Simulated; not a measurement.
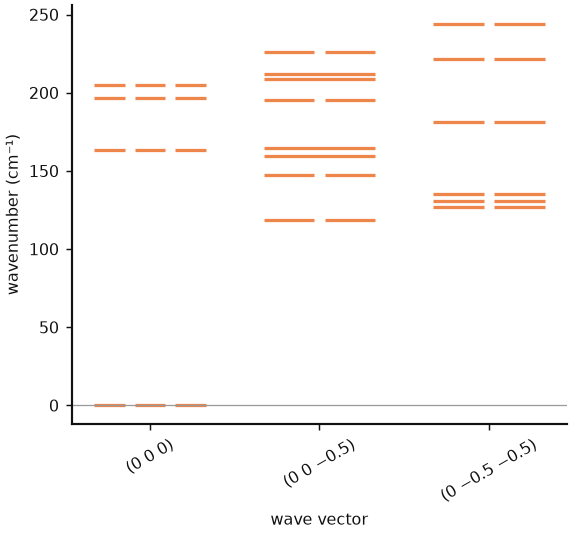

Method: harmonic phonon frequencies at the irreducible points of a q mesh with atoms at rest in the given cell, q in fractions of the reciprocal cell vectors, no long-range term at q = 0, imaginary frequencies are negative, the first points where there are many; plane waves with PAW datasets. Level: PBE, no spin polarisation.

| setting | value |
| --- | --- |
| wave cutoff | 420 eV |
| k mesh | 12×12×12 |
| occupations | Fermi–Dirac |
| smearing width | 0.15 eV |
| pressure | 0 GPa |
| phonon method | linear response |
| q mesh | 2×2×2 |

Structure:
```yaml
crystal:
  lattice:
    - [0.00000, 3.17298, 3.17298]
    - [3.17298, 0.00000, 3.17298]
    - [3.17298, 3.17298, 0.00000]
  atoms:
    - { symbol: Mo, position: [0.75000, 0.75000, 0.75000] }
    - { symbol: Mo, position: [0.50000, 0.50000, 0.50000] }
    - { symbol: W, position: [0.25000, 0.25000, 0.25000] }
    - { symbol: W, position: [0.00000, 0.00000, 0.00000] }
```

**Figure.** Phonon frequencies at several wave vectors (in fractions of the reciprocal vectors of the given cell) for MoW, space group Fd-3m (No. 227) (cell built by us, not taken from a database). Imaginary frequencies are drawn as negative.

No frequency is imaginary, so the structure is stable to these displacements at the wave vectors computed. The highest mode among the wave vectors computed lies at 244.0 cm⁻¹, at (0 −0.5 −0.5).

Keep in mind: metal sensitive to the k mesh.

Input file:
```
crystal:
  lattice:
    - [0.0, 3.1729815916, 3.1729815916]
    - [3.1729815916, 0.0, 3.1729815916]
    - [3.1729815916, 3.1729815916, 0.0]
  atoms:
    - { symbol: Mo, position: [0.75, 0.75, 0.75] }
    - { symbol: Mo, position: [0.5, 0.5, 0.5] }
    - { symbol: W, position: [0.25, 0.25, 0.25] }
    - { symbol: W, position: [0.0, 0.0, 0.0] }
basis:
  ecutwfc: 420
kpoints:
  mp_grid: { grid: [12, 12, 12] }
hamiltonian:
  xc: pbe
scf:
  occupations: { method: fermi_dirac, width: 0.15 }
output:
  eigenvalues: true
phonons:
  method: dfpt
  eigenvectors: true
  qmesh: [2, 2, 2]
  temperatures: { t_max: 1000, t_step: 100 }
  qpath:
    path:
      - [[0.0, 0.0, 0.0], [0.5, 0.0, 0.5], [0.625, 0.25, 0.625]]
      - [[0.375, 0.375, 0.75], [0.0, 0.0, 0.0], [0.5, 0.5, 0.5], [0.5, 0.25, 0.75], [0.5, 0.0, 0.5]]
    npoints: 8
```

Launched with:
```bash
dft run input.yaml --threads 1 --pin off --max-ram 2560MiB --backend cpu --events-out ev --progress --plain --runs-dir out
```

Run time: the PBE phonon run behind this took 33 min of wall time on one thread of Intel Xeon at 2.5 GHz (Skylake/Cascade Lake), with a peak memory of 1.9 GiB. The host was shared, so the time is rough. The program was a development build.
